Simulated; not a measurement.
**PtS2: one change and its effect**

System: PtS2 (R3m, 3 atoms in the cell).
Method of the first run: independent-particle optics of PBE bands, plane waves, PAW, no spin polarisation.

The structure was built on a prototype by a generator. The geometry comes from this level: r2scan-rvv10. Text and figures count atoms from 1; the logs count them from 0 in places.

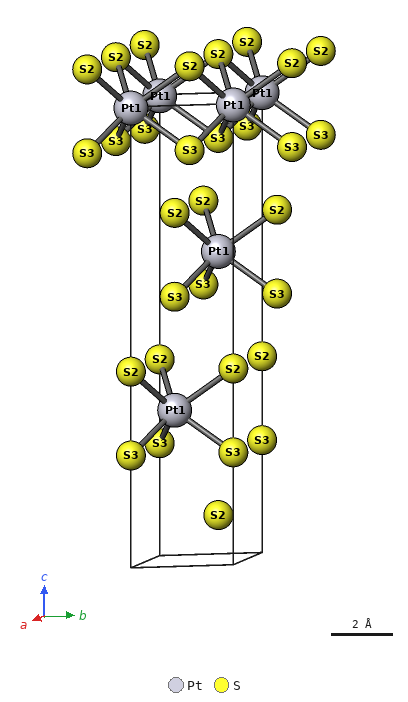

The structure (ball-and-stick view of the cell 3 times as large as that of the calculation, set on its symmetry axes, seen slightly off an axis; bonded neighbours outside the cell are drawn too; atoms are numbered from 1 in the order of the input). An atom can appear more than once, as a periodic image.

Input, the first run:
```yaml
crystal:
  lattice:
    - [1.739139234, 1.0040925049, 5.0958703795]
    - [-1.739139234, 1.0040925049, 5.0958703795]
    - [0.0, -2.0081850098, 5.0958703795]
  atoms:
    - { symbol: Pt, position: [-0.0026256459, -0.0026256459, -0.0026256459] }
    - { symbol: S, position: [0.4255983381, 0.4255983381, 0.4255983381] }
    - { symbol: S, position: [0.2436939743, 0.2436939743, 0.2436939743] }
kpoints:
  mp_grid: { grid: [6, 6, 6] }
hamiltonian:
  xc: pbe
scf:
  occupations: { method: fermi_dirac, width: 0.02 }
output:
  optics:
    e_range: [0, 12]
    de: 0.05
    sigma: 0.1
    bands: { spectra_wanted_up_to: 12 }
```

Launched with:
```bash
dft run input.yaml --threads 4 --pin off --max-ram 3686MiB --backend cpu --events-out ev --progress --plain --runs-dir out
```

Hardware: 4 threads of Arm Neoverse V2, 24 GiB of memory available, shared host.

Output, shortened to warnings, some set-up lines, iterations and results (the first run):
```
WARN: output.optics: on 2 of the rows wanted, those up to 12.000 eV, the energy-loss function is not bounded in the bands left out, and is left empty along some axis. In full: what the bands over the 34 summed would add to eps1, eps2 and the energy-loss function is held between a lower and an upper bound (7 Lanczos steps). eps1, eps2 and their loss function (loss_summed_bands) are given on every …
Basis set: ecut = 420 eV, 1025 PW (Γ), FFT grids on a1−a3, a2−a3, a3
Symmetry: 6 space group operations
k-points: 32 of 216 (time reversal used)
Initial density: superposition of atomic densities (neutral atoms: chi_scale 0, normalization atom), corrected by the library's trained network
[...]
SCF iter   1: F=—  HF=-14326.559106 eV  |F-HF|=—  |Δ(HF+E_count)|=         —  Δρ=1.06e-2  dr2=4.52e-2  ethr=1.77e-3  ⟨swp⟩=5.9  Hψ=3145  notcnv=0
SCF iter   2: F=—  HF=-14326.552961 eV  |F-HF|=—  |Δ(HF+E_count)|=   6.14e-3  Δρ=5.39e-3  dr2=1.38e-2  ethr=1.51e-4  ⟨swp⟩=1.9  Hψ=945  notcnv=0
SCF iter   3: F=—  HF=-14326.550664 eV  |F-HF|=—  |Δ(HF+E_count)|=   2.30e-3  Δρ=6.79e-4  dr2=3.70e-4  ethr=4.58e-5  ⟨swp⟩=2.8  Hψ=1064  notcnv=0
SCF iter   4: F=—  HF=-14326.550658 eV  |F-HF|=—  |Δ(HF+E_count)|=   6.08e-6  Δρ=1.48e-4  dr2=2.50e-5  ethr=1.23e-6  ⟨swp⟩=2.2  Hψ=960  notcnv=0
SCF iter   5: F=—  HF=-14326.550660 eV  |F-HF|=—  |Δ(HF+E_count)|=   1.50e-6  Δρ=4.71e-5  dr2=3.17e-6  ethr=8.33e-8  ⟨swp⟩=2.0  Hψ=908  notcnv=0
SCF iter   6: F=—  HF=-14326.550653 eV  |F-HF|=—  |Δ(HF+E_count)|=   6.64e-6  Δρ=1.61e-5  dr2=2.45e-7  ethr=1.06e-8  ⟨swp⟩=2.1  Hψ=902  notcnv=0
SCF iter   7: F=—  HF=-14326.550653 eV  |F-HF|=—  |Δ(HF+E_count)|=   1.42e-7  Δρ=4.15e-6  dr2=1.08e-8  ethr=8.17e-10  ⟨swp⟩=2.0  Hψ=933  notcnv=0
SCF iter   8: F=—  HF=-14326.550653 eV  |F-HF|=—  |Δ(HF+E_count)|=   7.22e-9  Δρ=9.40e-7  dr2=4.94e-10  ethr=3.60e-11  ⟨swp⟩=2.0  Hψ=916  notcnv=0
SCF iter   9: F=—  HF=-14326.550653 eV  |F-HF|=—  |Δ(HF+E_count)|=  4.35e-10  Δρ=2.55e-7  dr2=3.81e-11  ethr=1.65e-12  ⟨swp⟩=2.0  Hψ=941  notcnv=0
SCF iter  10: F=-14326.550653 eV  HF=-14326.550653 eV  |F-HF|=0.00e0  |Δ(HF+E_count)|=  2.55e-11  Δρ=7.82e-8  dr2=3.84e-12  ethr=1.00e-12  ⟨swp⟩=2.1  Hψ=1218  notcnv=0
SCF 1 converged in 10 iterations: F = -14326.550653 eV  dr2 = 3.84e-12
NSCF: frozen V_eff on 32 k-points
Optics k sum: 0 of 32 k-points
Optics k sum: 2 of 32 k-points
Optics k sum: 4 of 32 k-points
Optics k sum: 5 of 32 k-points
Optics k sum: 7 of 32 k-points
Optics k sum: 8 of 32 k-points
Optics k sum: 10 of 32 k-points
Optics k sum: 12 of 32 k-points
Optics k sum: 13 of 32 k-points
Optics k sum: 15 of 32 k-points
Optics k sum: 16 of 32 k-points
Optics k sum: 18 of 32 k-points
Optics k sum: 20 of 32 k-points
Optics k sum: 21 of 32 k-points
Optics k sum: 23 of 32 k-points
Optics k sum: 24 of 32 k-points
Optics k sum: 26 of 32 k-points
Optics k sum: 28 of 32 k-points
Optics k sum: 29 of 32 k-points
Optics k sum: 31 of 32 k-points
Optics k sum: 32 of 32 k-points
Optics k sum: 0 of 32 k-points
Optics k sum: 2 of 32 k-points
Optics k sum: 4 of 32 k-points
Optics k sum: 5 of 32 k-points
Optics k sum: 7 of 32 k-points
Optics k sum: 8 of 32 k-points
Optics k sum: 10 of 32 k-points
Optics k sum: 12 of 32 k-points
Optics k sum: 13 of 32 k-points
Optics k sum: 15 of 32 k-points
Optics k sum: 16 of 32 k-points
Optics k sum: 18 of 32 k-points
Optics k sum: 20 of 32 k-points
Optics k sum: 21 of 32 k-points
Optics k sum: 23 of 32 k-points
Optics k sum: 24 of 32 k-points
Optics k sum: 26 of 32 k-points
Optics k sum: 28 of 32 k-points
Optics k sum: 29 of 32 k-points
Optics k sum: 31 of 32 k-points
Optics k sum: 32 of 32 k-points
Optics k sum: 0 of 32 k-points
Optics k sum: 2 of 32 k-points
Optics k sum: 4 of 32 k-points
Optics k sum: 5 of 32 k-points
Optics k sum: 7 of 32 k-points
Optics k sum: 8 of 32 k-points
Optics k sum: 10 of 32 k-points
Optics k sum: 12 of 32 k-points
Optics k sum: 13 of 32 k-points
Optics k sum: 15 of 32 k-points
Optics k sum: 16 of 32 k-points
Optics k sum: 18 of 32 k-points
Optics k sum: 20 of 32 k-points
Optics k sum: 21 of 32 k-points
Optics k sum: 23 of 32 k-points
Optics k sum: 24 of 32 k-points
Optics k sum: 26 of 32 k-points
Optics k sum: 28 of 32 k-points
Optics k sum: 29 of 32 k-points
Optics k sum: 31 of 32 k-points
Optics k sum: 32 of 32 k-points
Optics k sum: 0 of 32 k-points
Optics k sum: 2 of 32 k-points
Optics k sum: 4 of 32 k-points
Optics k sum: 5 of 32 k-points
Optics k sum: 7 of 32 k-points
Optics k sum: 8 of 32 k-points
Optics k sum: 10 of 32 k-points
Optics k sum: 12 of 32 k-points
Optics k sum: 13 of 32 k-points
Optics k sum: 15 of 32 k-points
Optics k sum: 16 of 32 k-points
Optics k sum: 18 of 32 k-points
Optics k sum: 20 of 32 k-points
Optics k sum: 21 of 32 k-points
Optics k sum: 23 of 32 k-points
Optics k sum: 24 of 32 k-points
Optics k sum: 26 of 32 k-points
Optics k sum: 28 of 32 k-points
Optics k sum: 29 of 32 k-points
Optics k sum: 31 of 32 k-points
Optics k sum: 32 of 32 k-points
[...]
```

The second run used a changed input.

The two runs side by side:

```tsv
quantity	the first run	the second run
outcome	converged	converged
free energy per atom (eV)	−4775.5169	−4782.6340
energy per atom, smearing taken to zero (eV)	−4775.5163	−4782.6337
gap on the mesh (eV)	0.00	0.00
SCF iterations	10	12
irreducible k-points	32	32
plane waves at Γ	1025	1363
wall time (shared host)	45 s	67 s
```

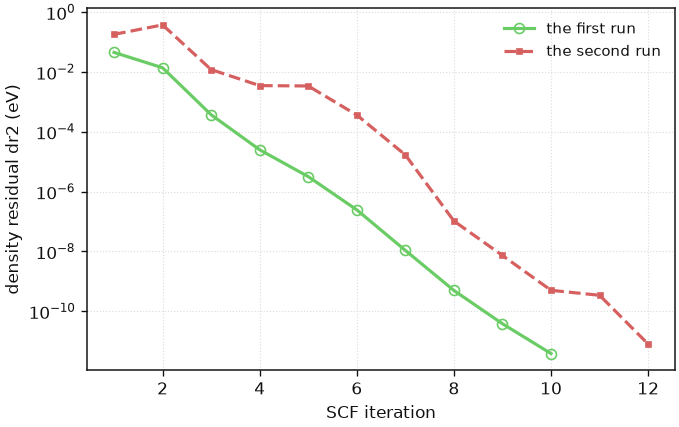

Convergence of the two runs: density residual dr2 against the SCF iteration. The first run takes 10 iterations in all, and the second run takes 12.

What was changed in the input?

The change (lines with − go, lines with + come):
```diff
-  xc: pbe
+  xc: r2scan
```

The total energies belong to different methods, so their difference says nothing on which is more stable or more accurate. The functional changes from PBE to r2SCAN. The SCF takes 12 iterations against 10. The default cutoff goes from 420 to 500 eV with the change. The plane waves at Γ go from 1025 to 1363. On the same kind of shared host the second run took about 1.5 times as long.

Output, shortened to warnings, some set-up lines, iterations and results (the second run):
```
Basis set: ecut = 500 eV, 1363 PW (Γ), FFT grids on a1−a3, a2−a3, a3, exchange–correlation on 108×108×160 points (64 copies of the dense FFT grid, shifted against one another)
Symmetry: 6 space group operations
k-points: 32 of 216 (time reversal used)
Initial density: superposition of atomic densities (neutral atoms: chi_scale 0, normalization atom), corrected by the library's trained network
[...]
SCF iter   1: F=—  HF=-14347.908049 eV  |F-HF|=—  |Δ(HF+E_count)|=         —  Δρ=1.77e-2  dr2=1.81e-1  dr2_τ=5.50e-2  ethr=1.77e-3  ⟨swp⟩=6.0  Hψ=3294  notcnv=0
SCF iter   2: F=—  HF=-14347.963108 eV  |F-HF|=—  |Δ(HF+E_count)|=   5.51e-2  Δρ=1.96e-2  dr2=3.75e-1  dr2_τ=4.06e-2  ethr=6.02e-4  ⟨swp⟩=2.9  Hψ=1325  notcnv=0  defer=1
SCF iter   3: F=—  HF=-14347.902391 eV  |F-HF|=—  |Δ(HF+E_count)|=   6.07e-2  Δρ=6.88e-3  dr2=1.20e-2  dr2_τ=4.41e-4  ethr=6.02e-4  ⟨swp⟩=2.1  Hψ=899  notcnv=0  defer=1
SCF iter   4: F=—  HF=-14347.902284 eV  |F-HF|=—  |Δ(HF+E_count)|=   1.07e-4  Δρ=2.26e-3  dr2=3.50e-3  dr2_τ=1.61e-4  ethr=3.99e-5  ⟨swp⟩=2.8  Hψ=1222  notcnv=0
SCF iter   5: F=—  HF=-14347.902460 eV  |F-HF|=—  |Δ(HF+E_count)|=   1.76e-4  Δρ=1.62e-3  dr2=3.40e-3  dr2_τ=2.01e-4  ethr=1.17e-5  ⟨swp⟩=2.0  Hψ=996  notcnv=0
SCF iter   6: F=—  HF=-14347.902056 eV  |F-HF|=—  |Δ(HF+E_count)|=   4.05e-4  Δρ=6.07e-4  dr2=3.63e-4  dr2_τ=3.86e-6  ethr=1.13e-5  ⟨swp⟩=1.0  Hψ=640  notcnv=0
SCF iter   7: F=—  HF=-14347.902026 eV  |F-HF|=—  |Δ(HF+E_count)|=   2.98e-5  Δρ=1.53e-4  dr2=1.68e-5  dr2_τ=3.40e-7  ethr=1.21e-6  ⟨swp⟩=1.0  Hψ=616  notcnv=0
SCF iter   8: F=—  HF=-14347.902027 eV  |F-HF|=—  |Δ(HF+E_count)|=   9.52e-7  Δρ=2.32e-5  dr2=1.04e-7  dr2_τ=1.79e-8  ethr=5.59e-8  ⟨swp⟩=2.3  Hψ=835  notcnv=0
SCF iter   9: F=—  HF=-14347.902029 eV  |F-HF|=—  |Δ(HF+E_count)|=   2.05e-6  Δρ=4.44e-6  dr2=7.30e-9  dr2_τ=1.09e-9  ethr=3.46e-10  ⟨swp⟩=2.1  Hψ=1002  notcnv=0
SCF iter  10: F=—  HF=-14347.902029 eV  |F-HF|=—  |Δ(HF+E_count)|=   3.72e-9  Δρ=8.64e-7  dr2=5.00e-10  dr2_τ=5.62e-11  ethr=2.43e-11  ⟨swp⟩=2.2  Hψ=968  notcnv=0
SCF iter  11: F=—  HF=-14347.902029 eV  |F-HF|=—  |Δ(HF+E_count)|=  1.00e-10  Δρ=5.10e-7  dr2=3.41e-10  dr2_τ=2.09e-11  ethr=1.67e-12  ⟨swp⟩=2.0  Hψ=893  notcnv=0
SCF iter  12: F=-14347.902029 eV  HF=-14347.902029 eV  |F-HF|=1.27e-11  |Δ(HF+E_count)|=  5.64e-11  Δρ=1.26e-7  dr2=7.98e-12  dr2_τ=1.76e-12  ethr=1.00e-12  ⟨swp⟩=2.0  …
SCF 1 converged in 12 iterations: F = -14347.902029 eV  dr2 = 7.98e-12
NSCF: frozen V_eff on 32 k-points
Optics k sum: 0 of 32 k-points
Optics k sum: 2 of 32 k-points
Optics k sum: 4 of 32 k-points
Optics k sum: 5 of 32 k-points
Optics k sum: 7 of 32 k-points
Optics k sum: 8 of 32 k-points
Optics k sum: 10 of 32 k-points
Optics k sum: 12 of 32 k-points
Optics k sum: 13 of 32 k-points
Optics k sum: 15 of 32 k-points
Optics k sum: 16 of 32 k-points
Optics k sum: 18 of 32 k-points
Optics k sum: 20 of 32 k-points
Optics k sum: 21 of 32 k-points
Optics k sum: 23 of 32 k-points
Optics k sum: 24 of 32 k-points
Optics k sum: 26 of 32 k-points
Optics k sum: 28 of 32 k-points
Optics k sum: 29 of 32 k-points
Optics k sum: 31 of 32 k-points
Optics k sum: 32 of 32 k-points
Optics k sum: 0 of 32 k-points
Optics k sum: 2 of 32 k-points
Optics k sum: 4 of 32 k-points
Optics k sum: 5 of 32 k-points
Optics k sum: 7 of 32 k-points
Optics k sum: 8 of 32 k-points
Optics k sum: 10 of 32 k-points
Optics k sum: 12 of 32 k-points
Optics k sum: 13 of 32 k-points
Optics k sum: 15 of 32 k-points
Optics k sum: 16 of 32 k-points
Optics k sum: 18 of 32 k-points
Optics k sum: 20 of 32 k-points
Optics k sum: 21 of 32 k-points
Optics k sum: 23 of 32 k-points
Optics k sum: 24 of 32 k-points
Optics k sum: 26 of 32 k-points
Optics k sum: 28 of 32 k-points
Optics k sum: 29 of 32 k-points
Optics k sum: 31 of 32 k-points
Optics k sum: 32 of 32 k-points
Optics k sum: 0 of 32 k-points
Optics k sum: 2 of 32 k-points
Optics k sum: 4 of 32 k-points
Optics k sum: 5 of 32 k-points
Optics k sum: 7 of 32 k-points
Optics k sum: 8 of 32 k-points
Optics k sum: 10 of 32 k-points
Optics k sum: 12 of 32 k-points
Optics k sum: 13 of 32 k-points
Optics k sum: 15 of 32 k-points
Optics k sum: 16 of 32 k-points
Optics k sum: 18 of 32 k-points
Optics k sum: 20 of 32 k-points
Optics k sum: 21 of 32 k-points
Optics k sum: 23 of 32 k-points
Optics k sum: 24 of 32 k-points
Optics k sum: 26 of 32 k-points
Optics k sum: 28 of 32 k-points
Optics k sum: 29 of 32 k-points
Optics k sum: 31 of 32 k-points
Optics k sum: 32 of 32 k-points
Optics k sum: 0 of 32 k-points
Optics k sum: 2 of 32 k-points
Optics k sum: 4 of 32 k-points
Optics k sum: 5 of 32 k-points
Optics k sum: 7 of 32 k-points
Optics k sum: 8 of 32 k-points
Optics k sum: 10 of 32 k-points
Optics k sum: 12 of 32 k-points
Optics k sum: 13 of 32 k-points
Optics k sum: 15 of 32 k-points
Optics k sum: 16 of 32 k-points
Optics k sum: 18 of 32 k-points
Optics k sum: 20 of 32 k-points
Optics k sum: 21 of 32 k-points
Optics k sum: 23 of 32 k-points
Optics k sum: 24 of 32 k-points
Optics k sum: 26 of 32 k-points
Optics k sum: 28 of 32 k-points
Optics k sum: 29 of 32 k-points
Optics k sum: 31 of 32 k-points
Optics k sum: 32 of 32 k-points
Optics k sum: 0 of 32 k-points
Optics k sum: 2 of 32 k-points
[...]
```

For both runs: Warnings: the optical spectrum is taken on partly filled bands. Spin–orbit coupling is left out, which matters for Pt.
